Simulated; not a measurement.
## Single-point calculation of Mg

The run: single-point calculation of Mg (Fm-3m, 1 atom in the cell). Method and program: DFT, PBE, PAW with the program's default frozen-core files, scalar-relativistic, no spin polarisation.

Its volume is 0.60 times that of the source entry. It belongs to a series of runs on one base structure; here: volume scaled by 0.6, PAW files.

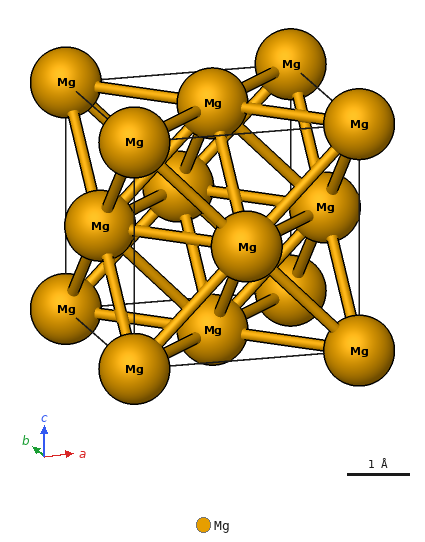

**Figure 1.** The structure (ball-and-stick view of the cell 4 times as large as that of the calculation, set on its symmetry axes, seen slightly off an axis). An atom can appear more than once, as a periodic image. Near neighbours in the periodic cell (some may lie outside the picture): Mg has 12 Mg at 2.70 Å.

## Results in brief

| quantity | value |
| --- | --- |
| outcome | converged |
| space group (tolerance 0.01 Å) | Fm-3m (225) |
| electrons treated | 10 |
| free energy | −1922.8744 eV |
| Fermi energy | 10.852 eV |
| pressure | 48.19 GPa |
| largest force (length of the vector) | under 0.001 eV/Å |
| hardware | 1 thread of Arm Neoverse V1, 112 GiB of memory available, shared host |
| wall time | 1.9 s |
| peak memory | 0.26 GiB |

The cell is under a pressure of 48 GPa at this level, so it is not at its volume of zero pressure.

## The input
```yaml
crystal:
  lattice:
    - [0.0, 1.9074579536, 1.9074579536]
    - [1.9074579536, 0.0, 1.9074579536]
    - [1.9074579536, 1.9074579536, 0.0]
  atoms:
    - { symbol: Mg, position: [0.0, 0.0, 0.0] }
kpoints:
  mp_grid: { grid: [16, 16, 16] }
scf:
  occupations: { method: fermi_dirac, width: 0.08 }
hamiltonian:
  xc: pbe
  pseudopotentials: { kind: paw }
output:
  forces: true
  stress: true
  eigenvalues: true
  populations: true
  write_density: true
  write_potential: true
  elf: true
  volumetric_format: npy
```

Launch command:
```bash
dft run input.yaml --threads 1 --pin off --max-ram 2048MiB --backend cpu --events-out ev --progress --plain --runs-dir out
```

## Log
```
Engine: dft, aarch64-unknown-linux-gnu
Pseudopotentials: kind: paw
Pseudopotential: Mg, paw, valence charge 10, recommended cutoff 420 eV (normal), Mg.paw
Functional definition: PBE
  parameter kappa = 0.804
  parameter beta = 0.06672455060314922
  exchange = pbe_x(kappa = kappa, mu = beta*pi^2/3)
  correlation = pbe_c(beta = beta)
Crystal: 1 atoms, lattice volume = 13.880 Å³
Basis set: ecut = 420 eV, 283 PW (Γ), exchange–correlation on 40×40×40 points (8 copies of the dense FFT grid, shifted against one another)
Bands: 9, of which v1, the nominal top of the filled ones, is band 5 counted from 1 (4 counted from 0)
Symmetry: 48 space group operations
Space group: Fm-3m (ITA 225), of the structure as read, at distance tolerance 2.4e-5 Å
k-points: 145 of 4096
Non-local potential: Mg, projectors of the file, l = 0: 3, l = 1: 2, l = 2: 1
PAW form: soft (Blöchl's): semilocal exchange-correlation on the pseudo side does not see the compensation charge
PAW one-centre angular grid: Mg, 110 points (default); XC on 64 Gauss nodes
Initial density: superposition of atomic densities (neutral atoms: chi_scale 0, normalization atom), corrected by the library's trained network
Initial wavefunctions: pseudopotential atomic-orbital guess
Functional: x = pbe(κ = 0.804, μ = 0.2195149727645171), c = pbe(β = 0.06672455060314922)
SCF iter   1: F=—  HF=-1922.874396 eV  |F-HF|=—  |Δ(HF+E_count)|=         —  Δρ=6.96e-4  dr2=5.10e-5  ethr=1.77e-3  ⟨swp⟩=5.0  Hψ=9024  notcnv=0
preconditioner: auto → none  [metal: Δε(μ)=0.092 eV  Ē_g=13.490 eV  σ=0.080 eV  W_gap=0.28  n_scr=0 (ndim 8)  ℏωp=14.1 eV  f_vac=0.000  D(μ)=0.34/eV (n_scr^D=0)]
SCF iter   2: F=—  HF=-1922.874444 eV  |F-HF|=—  |Δ(HF+E_count)|=   4.81e-5  Δρ=3.46e-4  dr2=1.02e-5  ethr=5.10e-7  ⟨swp⟩=2.3  Hψ=3088  notcnv=0
SCF iter   3: F=—  HF=-1922.874446 eV  |F-HF|=—  |Δ(HF+E_count)|=   1.77e-6  Δρ=1.48e-4  dr2=1.15e-6  ethr=1.02e-7  ⟨swp⟩=2.0  Hψ=1986  notcnv=0
SCF iter   4: F=—  HF=-1922.874444 eV  |F-HF|=—  |Δ(HF+E_count)|=   1.30e-6  Δρ=4.57e-5  dr2=8.71e-8  ethr=1.15e-8  ⟨swp⟩=2.2  Hψ=2080  notcnv=0
iter 5 did not close the SCF: its close was put off for the readings that it lacked (scf_convergence_deferred on its scf_iter line)
SCF iter   5: F=-1922.874444 eV  HF=-1922.874444 eV  |F-HF|=6.78e-9  |Δ(HF+E_count)|=   1.45e-7  Δρ=8.15e-6  dr2=3.12e-9  ethr=8.71e-10  ⟨swp⟩=2.0  Hψ=2035  notcnv=0
SCF iter   6: F=-1922.874444 eV  HF=-1922.874444 eV  |F-HF|=5.58e-10  |Δ(HF+E_count)|=   3.70e-9  Δρ=2.33e-6  dr2=2.29e-10  ethr=3.12e-11  ⟨swp⟩=4.9  Hψ=6203  notcnv=0
SCF 1 converged in 6 iterations: F = -1922.874444 eV  dr2 = 2.29e-10
  greatest PAW one-centre occupation: 1.000 electrons in one spin orbital (limit 2), on the Mg atom at site 0 (counted from 0), in its partial waves of l = 0
```

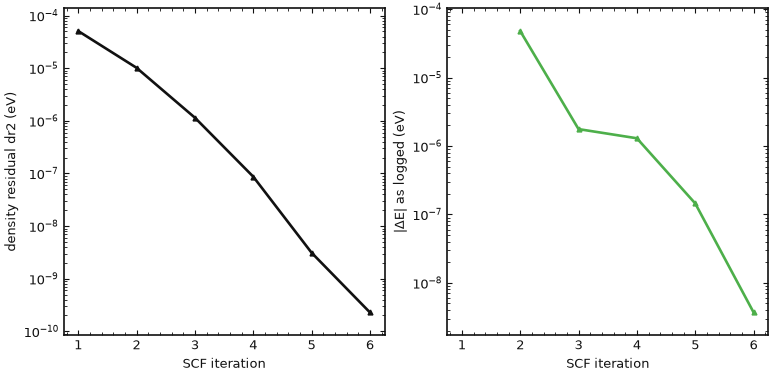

**Figure 2.** Convergence of the self-consistent field: density residual dr2 and size of the energy change against the SCF iteration. The residual falls at every step.

```
SCF converged after 6 iterations
Free energy (F): -1922.874444 eV
Harris-Foulkes:  -1922.874444 eV  (|F-HF|=5.58e-10)
Internal energy: -1922.867243 eV  (E = F + TS)
E sigma→0 (E₀):  -1922.870844 eV
Entropy (-TS):   -0.007201 eV (-7.201 meV/atom)
Fermi energy:    10.852198 eV
--- Per-component energies (eV) ---
  E_band       = -302.994395
  E_kinetic    = 79.174515
  E_local      = -1408.458336  (includes V_loc(G=0)·N_el)
  E_nonlocal   = 96.036324
  E_hartree    = 497.143128
  E_xc         = -30.801646
  E_vxc        = -39.858099  (∫ρ·V_xc dr)
  E_paw        = -290.668385  (= ΣΔE_a)
  E_vpaw       = -24.175673  (= ΣTr[D̂ρ^β])
  E_aug_tail   = -0.000002  (compensation charges beyond the density's cutoff)
  E_ewald      = -865.292841
  E_smearing   = -0.007201  (= −TS)
  E_closure    = 0.000000  (closes the sum)
  Σ components = -1922.874444   (vs F -1922.874444, Δ=0.00e0)
--- Forces (eV/Å), atoms counted from 1 ---
  atom   1  Mg     0.00000000    -0.00000000    -0.00000000
  max |Σ_I F_I| component: 2.57e-32 eV/Å
--- Stress (GPa, compression-positive) ---
       48.185530      -0.000000      -0.000000
       -0.000000      48.185530       0.000000
        0.000000      -0.000000      48.185530
  P = ⅓ Tr σ = 48.1855 GPa (481.855 kbar)
--- Band table (eV; the first three rows and the last of 145) ---
  k-point 0: bands = ["-64.6376", "-31.2793", "-31.2793", "-31.2793", "1.4942", "26.7120", "26.7120", "26.7120", "29.7141"]
  k-point 1: bands = ["-64.6364", "-31.2872", "-31.2803", "-31.2803", "1.6175", "25.1003", "26.6160", "26.6160", "30.4096"]
  k-point 2: bands = ["-64.6331", "-31.3098", "-31.2832", "-31.2832", "1.9855", "22.5318", "26.3728", "26.3728", "30.0868"]
  k-point 144: bands = ["-64.5966", "-31.4111", "-31.4111", "-31.3539", "12.6893", "12.6893", "12.7154", "17.6929", "30.9964"]
--- Löwdin populations: 1 site ---
  site symbol       q [e]
     0     Mg      9.4885
  spilling = 0.051148 (of n_electrons = 10.000000)
```

## File populations.tsv
```
# site	symbol	l	j	q
# orbitals = lowdin
# n_electrons = 10.000000
# spilling = 0.051148
0	Mg	0_2S	-	1.997874
0	Mg	0_3S	-	1.490924
0	Mg	1_2P	-	5.999726
```

## File rho_z.tsv
```
# z_ang	rho[e/angstrom^3]
# format = dft-planar-average/11
# lattice	0.000000000	1.907457954	1.907457954
# lattice	1.907457954	0.000000000	1.907457954
# lattice	1.907457954	1.907457954	0.000000000
# sites	1
# site	12	0.000000000	0.000000000	0.000000000
0.000000	2.146302e0
0.134878	1.965337e0
0.269755	1.509135e0
0.404633	9.778170e-1
0.539511	5.547538e-1
0.674388	3.111414e-1
0.809266	2.101437e-1
0.944144	1.794641e-1
1.079021	1.710764e-1
1.213899	1.685004e-1
1.348776	1.680002e-1
1.483654	1.685004e-1
1.618532	1.710764e-1
1.753409	1.794641e-1
1.888287	2.101437e-1
2.023165	3.111414e-1
2.158042	5.547538e-1
2.292920	9.778170e-1
2.427798	1.509135e0
2.562675	1.965337e0
```

## File v_z.tsv
```
# z_ang	v_es[eV]	v_tot[eV]
# format = dft-planar-average/11
# xc	pbe
# density_cutoff_ev	1680
# datasets	Mg=:simpson_from_first_knot:soft
# lattice	0.000000000	1.907457954	1.907457954
# lattice	1.907457954	0.000000000	1.907457954
# lattice	1.907457954	1.907457954	0.000000000
# sites	1
# site	12	0.000000000	0.000000000	0.000000000
0.000000	-6.627796e0	-1.752852e1
0.134878	-6.010110e0	-1.684821e1
0.269755	-4.270472e0	-1.494244e1
0.404633	-1.733384e0	-1.213967e1
0.539511	1.125951e0	-8.923275e0
0.674388	3.807249e0	-5.855572e0
0.809266	5.946580e0	-3.369406e0
0.944144	7.427599e0	-1.695346e0
1.079021	8.350313e0	-7.776675e-1
1.213899	8.871081e0	-3.118772e-1
1.348776	9.048554e0	-1.466314e-1
1.483654	8.871081e0	-3.118772e-1
1.618532	8.350313e0	-7.776675e-1
1.753409	7.427599e0	-1.695346e0
1.888287	5.946580e0	-3.369406e0
2.023165	3.807249e0	-5.855572e0
2.158042	1.125951e0	-8.923275e0
2.292920	-1.733384e0	-1.213967e1
2.427798	-4.270472e0	-1.494244e1
2.562675	-6.010110e0	-1.684821e1
```

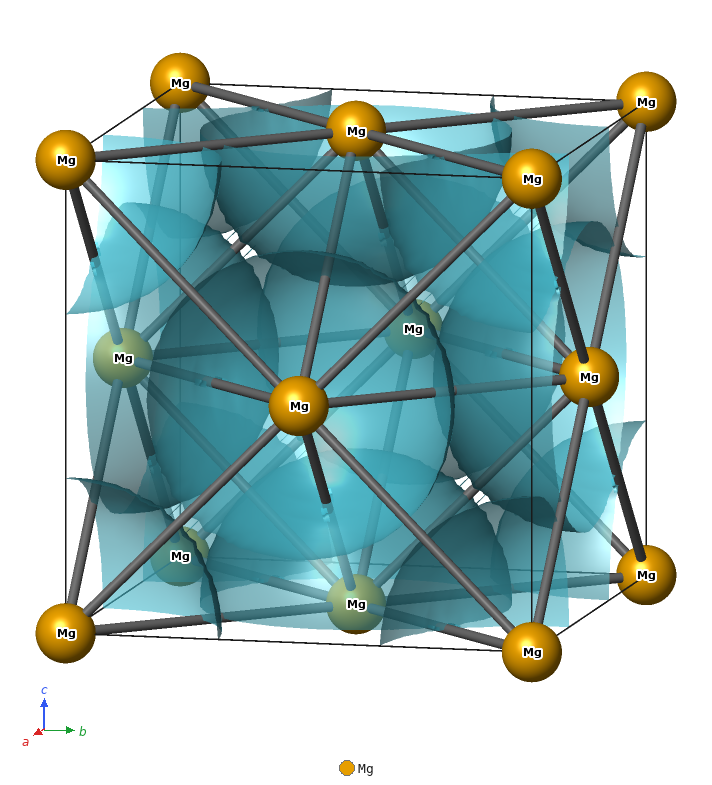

**Figure 3.** Isosurface of the electron localisation function at 0.45 (cyan), seen slightly off an axis. Only the valence region is drawn (cores and ρ < 0.01 e/Å³ removed). Sticks mark near contacts. The outline is the cell set on symmetry axes. Values along some short contacts: Mg–Mg (2.70 Å): the ELF is about 0.50 at the midpoint, which marks metallic bonding. The plotted fields are those of the smooth pseudo-waves, so they aren't physical inside the PAW spheres.

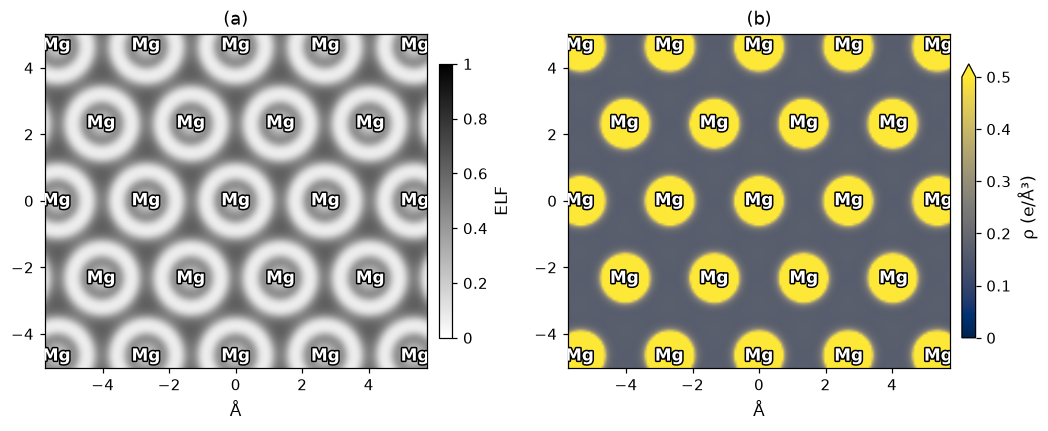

**Figure 4.** (a) ELF; (b) valence charge density (pseudo) on the (111) plane of the conventional cell. Mg–Mg (2.70 Å): the density is about 0.17 e/Å³ at the midpoint; the ELF is about 0.50 at the midpoint, as expected for nearly free electrons, as in a simple metal. Away from the nuclei the density in this plane falls to 0.17 e/Å³ at its lowest. The ELF has a maximum of about 0.60 in the space between the atoms.
